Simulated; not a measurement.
BN (4 atoms in the cell), run with an electronic-structure code.

```
crystal:
  lattice:
    - [2.5121913017, 0.0, 0.0]
    - [-1.2560956508, 2.1756214864, 0.0]
    - [0.0, 0.0, 8.3340611808]
  atoms:
    - { symbol: B, position: [0.6666666667, 0.3333333333, 0.25] }
    - { symbol: B, position: [0.3333333333, 0.6666666667, 0.75] }
    - { symbol: "N", position: [0.3333333333, 0.6666666667, 0.25] }
    - { symbol: "N", position: [0.6666666667, 0.3333333333, 0.75] }
basis:
  ecutwfc: 420
kpoints:
  mp_grid: { grid: [1, 1, 1] }
hamiltonian:
  xc: pbe
scf:
  occupations: { method: gaussian, width: 0.02 }
  max_iter: 60
output:
  forces: true
  eigenvalues: true
  stress: true
```

Command:
```bash
dft run input.yaml --threads 1 --pin off --max-ram 2560MiB --backend cpu --events-out ev --progress --plain --runs-dir out
```

Will this run converge, and how?

It converged, after 7 iterations. The residual falls at every step. The input holds a fault (one k-point for a small cell). The SCF closed all the same, which doesn't make the results meaningful for the real system.

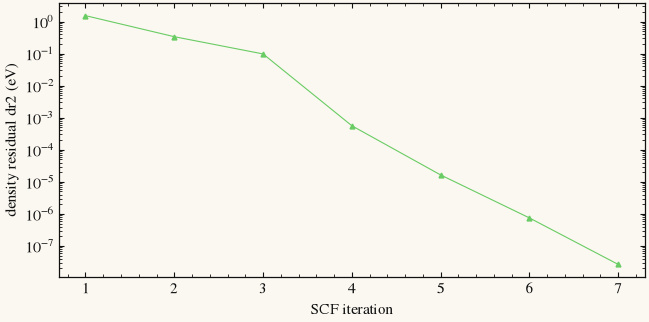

SCF iterations of a calculation: density residual dr2. The starting density is a sum of atomic densities corrected by a trained network.

The run behind this (4 atoms in its input) took 0.7 s on one thread of Intel Xeon at 2.7 GHz, with a peak memory of 0.27 GiB. The host was shared, and the program was a development build.
